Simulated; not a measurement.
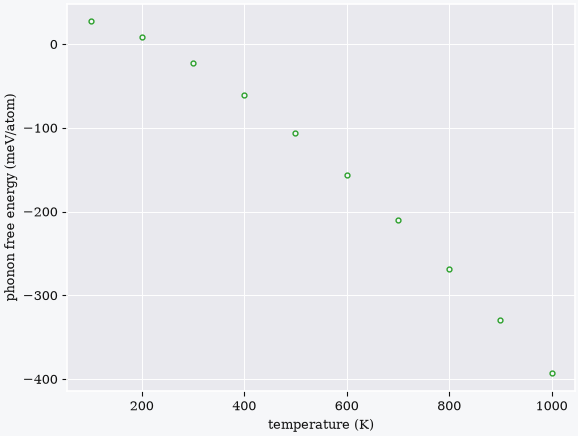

Plotted: phonon free energy against temperature for SrSi, space group Cmcm (No. 63) (cell built by us, not taken from a database).

Cell as given: a = 6.093 Å, b = 6.093 Å, c = 4.008 Å, α = 90.00°, β = 90.00°, γ = 134.05°; 4 atoms.

Computed with an electronic-structure code: plane-wave density functional theory, PAW datasets, Gaussian smearing 0.15 eV: harmonic lattice thermodynamics at fixed volume from displacements in the supercell given. Level: PBEsol, no spin polarisation.

- PAW set: soft_2
- wave cutoff: 420 eV
- k mesh of unit cell: 8×8×8
- supercell: (2, 2, 2)

Question: Read off the course of the phonon free energy.

Answer: It falls from 27 meV/atom at temperature 100 K to −393 meV/atom at 1000 K.

Question: What does the calculation give for the zero point phonon energy?

Answer: 31.5 meV/atom.

Caveats: a metal or a gap under 0.1 eV, low and unstable modes depend on mesh and smearing.

Cost: the PBEsol phonon run behind this needed 6 min of wall time on 4 threads of Arm Neoverse V2, with a peak memory of 5 GiB. Command: `dft run input.yaml --threads 4 --pin off --max-ram 8192MiB --backend cpu --events-out ev --progress --plain --runs-dir out`. The host was shared, and the program was a development build.
